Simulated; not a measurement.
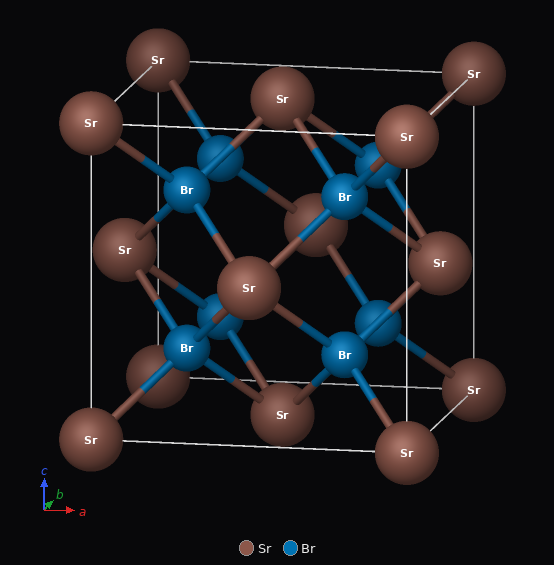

An orthographic ball-and-stick view of the structure, slightly off an axis. The wireframe shows the conventional unit cell. Cell: a = 7.31 Å, b = 7.31 Å, c = 7.31 Å, α = 90.00°, β = 90.00°, γ = 90.00°.

The picture shows a generated cell, made by putting these elements into a known structure type (the compound may or may not exist in this form); the geometry isn't optimised. It went into a calculation with the program.

**Summary of the structure:**

The solid is SrBr$_{2}$. The structure has Fm-3m (No. 225) symmetry and a face-centred cubic lattice. The arrangement is known as fluorite (CaF₂ type). In the cell are 4 Sr, 8 Br, which makes 4 formula units. Sr is linked to eight Br in a cubic arrangement at about 3.2 Å. Each Br atom is coordinated by four Sr in a tetrahedral arrangement at about 3.2 Å. The bonds build a three-dimensional framework.

Run with DFT, PAW plane waves, r2SCAN and these settings: a kinetic-energy cutoff of 500 eV, k-points about 0.25 Å⁻¹ apart, Fermi-Dirac smearing of 0.1 eV, no spin polarisation.

**Classify it as metallic or gapped, with the value.**

An insulator at this level, with a gap of 4.96 eV on the k-mesh.

**What charge does Bader's analysis assign to each element?**

Sr +1.62 e; Br -0.81 e.

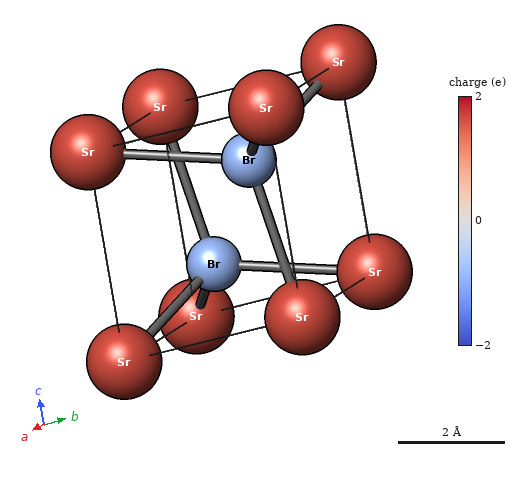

The atoms coloured by those charges. The run's cell of 3 atoms is drawn, so axes and origin can differ from the first picture.

**Does the calculation find this structure at rest?**

No. All forces vanish to within 0.01 eV/Å. The pressure is 1.3 GPa, so the cell would expand.

The run behind this (3 atoms in its input) took 21 s of wall time on one thread (processor not recorded). The program was a development build.
